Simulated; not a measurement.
Geometry relaxation of CdTe (part 2 of 2)

CdTe (P6₃mc, 4 atoms in the cell); DFT, PBE, PAW with the program's default frozen-core files, scalar-relativistic, no spin polarisation; cutoff 420 eV, 9×9×5 k-mesh, Fermi–Dirac smearing of 0.08 eV. Its volume is 0.94 times that of the source entry. It belongs to a series of runs on one base structure; here: shape and atoms relaxed at 0.94 of the volume.

Output, continued:
```
  k-point 2: bands = ["-94.6774", "-94.6774", "-55.7402", "-55.7402", "-55.7402", "-55.7402", "-55.7400", "-55.7400", "-28.5786", "-28.5786", "-28.5761", "-28.5761", "-28.5760", "-28.5760", "-28.5686", "-28.5686", "-28.5685", "-28.5685", "-3.5911", "-3.4674", "-0.8132", "-0.8132", "-0.7986", "-0.7986", "-0.7208", "-0.5807", "-0.5807", "-0.5708", "-0.5708", "-0.5541", "4.1715", "5.2695", "6.9123", "6.9123", "7.1551", "7.1551", "9.4036", "9.5242", "12.2650", "12.3012", "12.3012", "12.6430", "12.6430", "13.3016"]
  k-point 35: bands = ["-94.6774", "-94.6774", "-55.7403", "-55.7403", "-55.7403", "-55.7403", "-55.7400", "-55.7400", "-28.5783", "-28.5783", "-28.5761", "-28.5761", "-28.5760", "-28.5760", "-28.5684", "-28.5683", "-28.5683", "-28.5683", "-3.2390", "-3.2390", "-0.7440", "-0.7291", "-0.7291", "-0.7098", "-0.5952", "-0.5952", "-0.5936", "-0.5862", "-0.0739", "-0.0739", "3.2067", "3.2067", "4.7981", "5.1744", "6.1982", "6.1982", "10.4757", "10.4757", "11.9476", "13.0375", "13.1011", "13.1011", "14.8909", "14.8909"]
--- Relaxed structure (2 steps of the walk, 2 accepted, 1 SCFs on fresh bases) ---
  F+E_penalty+E_count = -30470.59975638 eV   max|allowed force component| = 2.361e-3 eV/Å   (the final SCF, on the basis selected at the relaxed cell)
  cell:  # Å, volume = 136.3688 Å³
    - [4.576832016206667, 2.8852597258137216e-11, 8.908116875897236e-20]
    - [-2.28841600812832, 3.9636527948744984, -2.2864559520953397e-20]
    - [1.4608201240775859e-19, 4.104496080865848e-20, 7.517170759801631]
  atoms:
    - { symbol: Cd, position: [0.3333333333333333, 0.6666666666666669, 0.0010627346320726998] }
    - { symbol: Cd, position: [0.6666666666666665, 0.3333333333333334, 0.5010627346320727] }
    - { symbol: Te, position: [0.3333333333333333, 0.6666666666666669, 0.3749372653679273] }
    - { symbol: Te, position: [0.6666666666666665, 0.3333333333333334, 0.8749372653679273] }
```

File rho_z.tsv:
```
# z_ang	rho[e/angstrom^3]
# format = dft-planar-average/11
# lattice	4.576832016	0.000000000	0.000000000
# lattice	-2.288416008	3.963652795	-0.000000000
# lattice	0.000000000	0.000000000	7.517170760
# sites	4
# site	48	-0.000000000	2.642435197	0.007988758
# site	48	2.288416008	1.321217598	3.766574138
# site	52	-0.000000000	2.642435197	2.818467448
# site	52	2.288416008	1.321217598	6.577052828
0.000000	1.253019e0
0.139207	1.147233e0
0.278414	9.112740e-1
0.417621	6.302688e-1
0.556827	3.862584e-1
0.696034	2.204230e-1
0.835241	1.290313e-1
0.974448	8.581372e-2
1.113655	6.707305e-2
1.252862	6.099209e-2
1.392069	6.279622e-2
1.531276	7.090958e-2
1.670482	8.500170e-2
1.809689	1.057995e-1
1.948896	1.340654e-1
2.088103	1.800686e-1
2.227310	2.702694e-1
2.366517	4.210778e-1
2.505724	6.115979e-1
2.644930	7.888596e-1
2.784137	8.964796e-1
2.923344	9.107623e-1
3.062551	8.646615e-1
3.201758	8.351283e-1
3.340965	8.914969e-1
3.480172	1.038343e0
3.619379	1.196757e0
3.758585	1.253019e0
3.897792	1.147233e0
4.036999	9.112740e-1
4.176206	6.302688e-1
4.315413	3.862584e-1
4.454620	2.204230e-1
4.593827	1.290313e-1
4.733033	8.581372e-2
4.872240	6.707305e-2
5.011447	6.099209e-2
5.150654	6.279622e-2
5.289861	7.090958e-2
5.429068	8.500170e-2
5.568275	1.057995e-1
5.707482	1.340654e-1
5.846688	1.800686e-1
5.985895	2.702694e-1
6.125102	4.210778e-1
6.264309	6.115979e-1
6.403516	7.888596e-1
6.542723	8.964796e-1
6.681930	9.107623e-1
6.821136	8.646615e-1
6.960343	8.351283e-1
7.099550	8.914969e-1
7.238757	1.038343e0
7.377964	1.196757e0
```

File v_z.tsv:
```
# z_ang	v_es[eV]	v_tot[eV]
# format = dft-planar-average/11
# xc	pbe
# density_cutoff_ev	1680
# datasets	Cd=:simpson_from_first_knot:soft	Te=:simpson_from_first_knot:soft
# lattice	4.576832016	0.000000000	0.000000000
# lattice	-2.288416008	3.963652795	-0.000000000
# lattice	0.000000000	0.000000000	7.517170760
# sites	4
# site	48	-0.000000000	2.642435197	0.007988758
# site	48	2.288416008	1.321217598	3.766574138
# site	52	-0.000000000	2.642435197	2.818467448
# site	52	2.288416008	1.321217598	6.577052828
0.000000	3.060687e0	-7.779205e0
0.139207	4.096153e0	-6.257872e0
0.278414	5.047934e0	-4.664581e0
0.417621	5.969104e0	-2.986464e0
0.556827	6.926184e0	-1.212150e0
0.696034	7.934778e0	6.314954e-1
0.835241	8.964672e0	2.438507e0
0.974448	9.885923e0	3.986844e0
1.113655	1.052976e1	4.963692e0
1.252862	1.087211e1	5.332759e0
1.392069	1.099053e1	5.341755e0
1.531276	1.088558e1	5.077848e0
1.670482	1.052115e1	4.451704e0
1.809689	9.763524e0	3.259727e0
1.948896	8.690620e0	1.658883e0
2.088103	7.743673e0	1.420916e-1
2.227310	7.287644e0	-9.399884e-1
2.366517	7.398949e0	-1.458051e0
2.505724	7.875396e0	-1.547960e0
2.644930	8.309108e0	-1.595642e0
2.784137	8.172075e0	-2.156975e0
2.923344	7.195072e0	-3.521646e0
3.062551	5.614664e0	-5.430880e0
3.201758	3.935827e0	-7.323365e0
3.340965	2.642058e0	-8.696650e0
3.480172	2.044128e0	-9.252115e0
3.619379	2.239412e0	-8.904497e0
3.758585	3.060687e0	-7.779205e0
3.897792	4.096153e0	-6.257872e0
4.036999	5.047934e0	-4.664581e0
4.176206	5.969104e0	-2.986464e0
4.315413	6.926184e0	-1.212150e0
4.454620	7.934778e0	6.314954e-1
4.593827	8.964672e0	2.438507e0
4.733033	9.885923e0	3.986844e0
4.872240	1.052976e1	4.963692e0
5.011447	1.087211e1	5.332759e0
5.150654	1.099053e1	5.341755e0
5.289861	1.088558e1	5.077848e0
5.429068	1.052115e1	4.451704e0
5.568275	9.763524e0	3.259727e0
5.707482	8.690620e0	1.658883e0
5.846688	7.743673e0	1.420916e-1
5.985895	7.287644e0	-9.399884e-1
6.125102	7.398949e0	-1.458051e0
6.264309	7.875396e0	-1.547960e0
6.403516	8.309108e0	-1.595642e0
6.542723	8.172075e0	-2.156975e0
6.681930	7.195072e0	-3.521646e0
6.821136	5.614664e0	-5.430880e0
6.960343	3.935827e0	-7.323365e0
7.099550	2.642058e0	-8.696650e0
7.238757	2.044128e0	-9.252115e0
7.377964	2.239412e0	-8.904497e0
```

Trajectory as extended XYZ (Å, eV, eV/Å), 3 frames, from step=1 to step=3:
```
4
Lattice="4.5792 0.0000 0.0000 -2.2896 3.9657 0.0000 0.0000 0.0000 7.5093" Properties=species:S:1:pos:R:3:forces:R:3 step=1 energy=-30470.59970 pressure_GPa=2.51
Cd    0.0000    2.6438    0.0056    0.0000   0.0000   0.0075
Cd    2.2896    1.3219    3.7603    0.0000   0.0000   0.0075
Te    0.0000    2.6438    2.8179    0.0000   0.0000  -0.0075
Te    2.2896    1.3219    6.5725    0.0000   0.0000  -0.0075
4
Lattice="4.5768 0.0000 0.0000 -2.2884 3.9637 0.0000 0.0000 0.0000 7.5172" Properties=species:S:1:pos:R:3:forces:R:3 step=2 energy=-30470.59975 pressure_GPa=2.50
Cd    0.0000    2.6424    0.0080    0.0000   0.0000  -0.0024
Cd    2.2884    1.3212    3.7666    0.0000   0.0000  -0.0024
Te    0.0000    2.6424    2.8185    0.0000   0.0000   0.0024
Te    2.2884    1.3212    6.5771    0.0000   0.0000   0.0024
4
Lattice="4.5768 0.0000 0.0000 -2.2884 3.9637 0.0000 0.0000 0.0000 7.5172" Properties=species:S:1:pos:R:3:forces:R:3 step=3 energy=-30470.59976 pressure_GPa=2.50
Cd    0.0000    2.6424    0.0080    0.0000   0.0000  -0.0024
Cd    2.2884    1.3212    3.7666    0.0000   0.0000  -0.0024
Te    0.0000    2.6424    2.8185    0.0000   0.0000   0.0024
Te    2.2884    1.3212    6.5771    0.0000   0.0000   0.0024
```

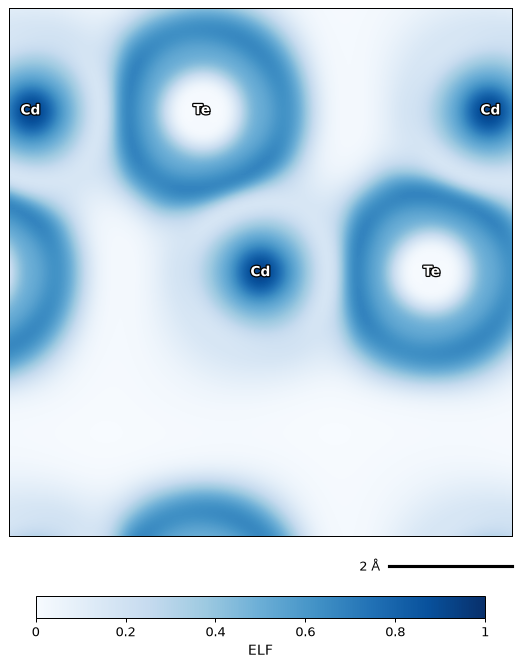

Fig. 1: Electron localisation function on the (110) plane of the conventional cell. Atoms in the plane: Cd and Te. Cd–Te (2.81 Å): the ELF is about 0.50 at the midpoint. The strong features right at Cd lie inside the PAW spheres (semicore, d or f shells) and say nothing about bonding. The fields are those of the smooth PAW valence density.

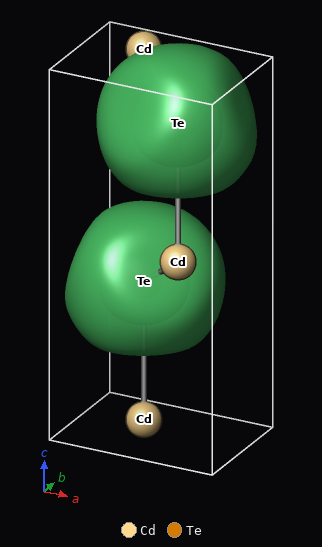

Fig. 2: Isosurface of the electron localisation function at 0.5 (green), seen slightly off an axis. Core shells and regions of very low density are left out. Sticks mark near contacts. The outline is the cell set on symmetry axes. Values along some short contacts: Cd–Te (2.81 Å): the ELF is about 0.50 at the midpoint.

This output came from the following input.

Input file:
```yaml
crystal:
  lattice:
    - [4.5792164785, 0.0, 0.0]
    - [-2.2896082393, 3.9657177998, 0.0]
    - [0.0, 0.0, 7.5093442054]
  atoms:
    - { symbol: Cd, position: [0.3333333333, 0.6666666667, 0.0007507477] }
    - { symbol: Cd, position: [0.6666666667, 0.3333333333, 0.5007507477] }
    - { symbol: Te, position: [0.3333333333, 0.6666666667, 0.3752492523] }
    - { symbol: Te, position: [0.6666666667, 0.3333333333, 0.8752492523] }
kpoints:
  mp_grid: { grid: [9, 9, 5] }
scf:
  occupations: { method: fermi_dirac, width: 0.08 }
hamiltonian:
  xc: pbe
  pseudopotentials: { kind: paw }
output:
  forces: true
  stress: true
  write_density: true
  write_potential: true
  elf: true
  volumetric_format: npy
relax:
  f_tol: 0.005
  max_steps: 30
  cell: { stress_tol: 0.04, fix: [volume] }
```

Launch command:
```bash
dft run input.yaml --threads 1 --pin off --max-ram 3072MiB --backend cpu --events-out ev --progress --plain --runs-dir out
```

Summary:

| quantity | value |
| --- | --- |
| outcome | converged |
| space group (tolerance 0.01 Å) | P6₃mc (186) |
| electrons treated | 72 |
| free energy | −30470.5998 eV |
| Fermi energy | 7.940 eV |
| pressure | 2.50 GPa |
| final volume | 136.37 Å³ |
| largest force (length of the vector) at the end | 0.002 eV/Å |
| final cell | a = 4.577 Å, b = 4.577 Å, c = 7.517 Å, α = 90.00°, β = 90.00°, γ = 120.00° |
| hardware | 1 thread of Intel Xeon (Sapphire Rapids), 64 GiB of memory available, shared host |
| wall time | 40 s |
| peak memory | 0.53 GiB |
